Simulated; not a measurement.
Hg$_{3}$Se$_{2}$F$_{2}$

```xyz
28
Lattice="8.3856 0.0000 0.0000 0.0000 8.3856 0.0000 0.0000 0.0000 8.3856" Properties=species:S:1:pos:R:3 pbc="T T T"
F     0.3354    0.3354    0.3354
F     4.5282    4.5282    4.5282
F     8.0502    3.8574    0.3354
F     3.8574    8.0502    4.5282
F     0.3354    8.0502    3.8574
F     4.5282    3.8574    8.0502
F     3.8574    0.3354    8.0502
F     8.0502    4.5282    3.8574
Se    2.4151    2.4151    2.4151
Se    6.6079    6.6079    6.6079
Se    5.9705    1.7777    2.4151
Se    1.7777    5.9705    6.6079
Se    2.4151    5.9705    1.7777
Se    6.6079    1.7777    5.9705
Se    1.7777    2.4151    5.9705
Se    5.9705    6.6079    1.7777
Hg    2.7505    0.0000    2.0964
Hg    6.9433    4.1928    6.2892
Hg    1.4423    0.0000    6.2892
Hg    5.6351    4.1928    2.0964
Hg    2.0964    2.7505    0.0000
Hg    6.2892    6.9433    4.1928
Hg    6.2892    1.4423    0.0000
Hg    2.0964    5.6351    4.1928
Hg    0.0000    2.0964    2.7505
Hg    4.1928    6.2892    6.9433
Hg    0.0000    6.2892    1.4423
Hg    4.1928    2.0964    5.6351
```

Space group I2₁3; built by placing these elements on a known structure type; not relaxed (largest force 1.1 eV/Å); computed pressure about 2 GPa in this cell.

Computed with an electronic-structure code, DFT, PAW plane waves, r2SCAN.

In a PAW calculation such maps are meaningful between the atoms, not at the nuclei.

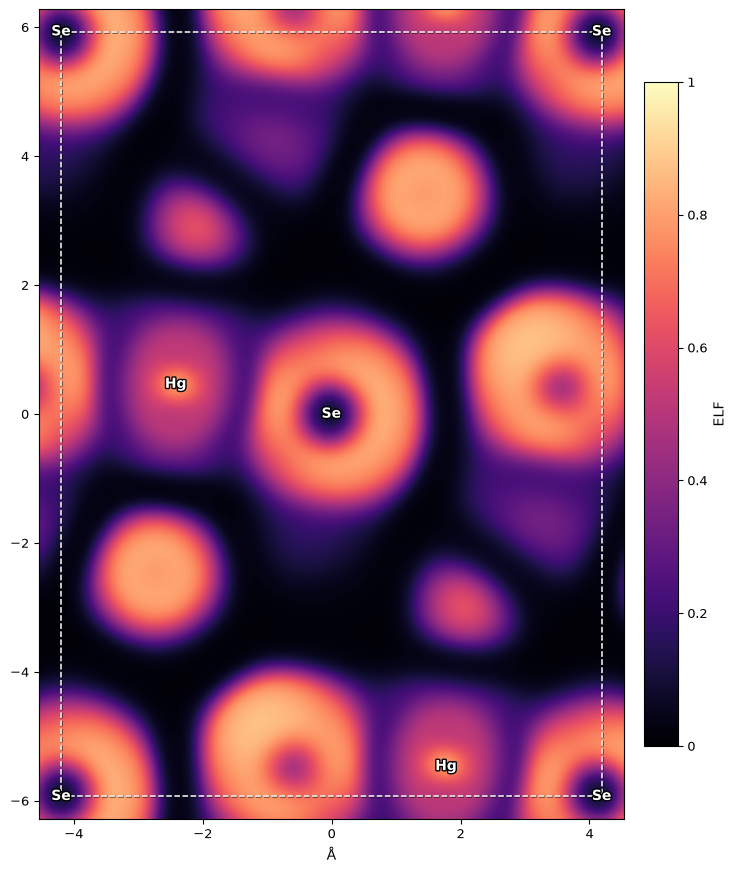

Figure 1. ELF on the (011) plane of the conventional cell.

**Describe what can be read from this map.**

- The section cuts through Se and Hg sites.
- Atoms just off the plane (F, 0.5 Å away and Se, 0.5 Å away) can leave unmarked features too.
- Hg–Se (2.46 Å): the ELF is about 0.45 at the midpoint.
- The ELF also peaks beside Se, away from the bonds: lone-pair regions.
- The features right at Hg lie inside the PAW spheres, where the map follows smoothed inner orbitals and isn't to be read closely.

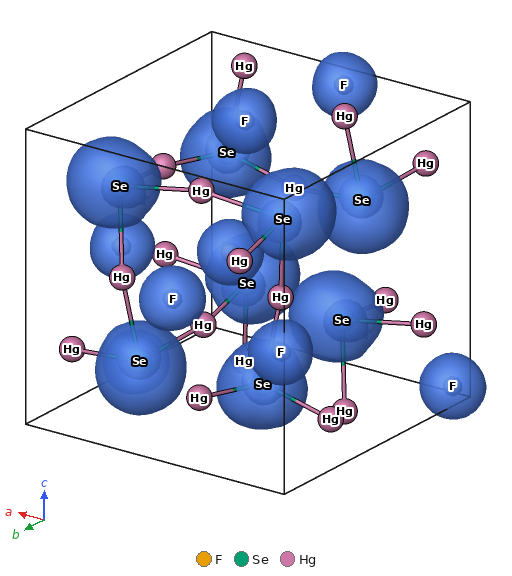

Figure 2. Isosurface of the electron localisation function at 0.65 (blue), seen at an oblique angle. Core shells are left out. Sticks mark near contacts.

**Identify the bonds, lone pairs and shells in this picture.**

The surface consists of eight regions wrapped around F (the valence shell of each) and eight regions wrapped around Se (the valence shell of each), counted in one cell of 28 atoms. Any copies at cell faces, edges or corners count once. Along the contacts the grid gives the following. Hg–F (2.69 Å): the ELF is about 0.10 at the midpoint: no localised pair shows between them.

**What Bader charges does the calculation give?**

Electrons move from Hg towards F. Bader charges: F −0.79, Se −0.22 and Hg +0.67 e.

**Metal or insulator at this level of theory?**

It is gapped, with a Kohn–Sham gap of 2.3 eV at the computed k-points (the band edges may lie off the mesh, which would make the gap smaller).

The run behind this (14 atoms in its input) took 3.6 min on one thread (processor not recorded). The program was a development build.
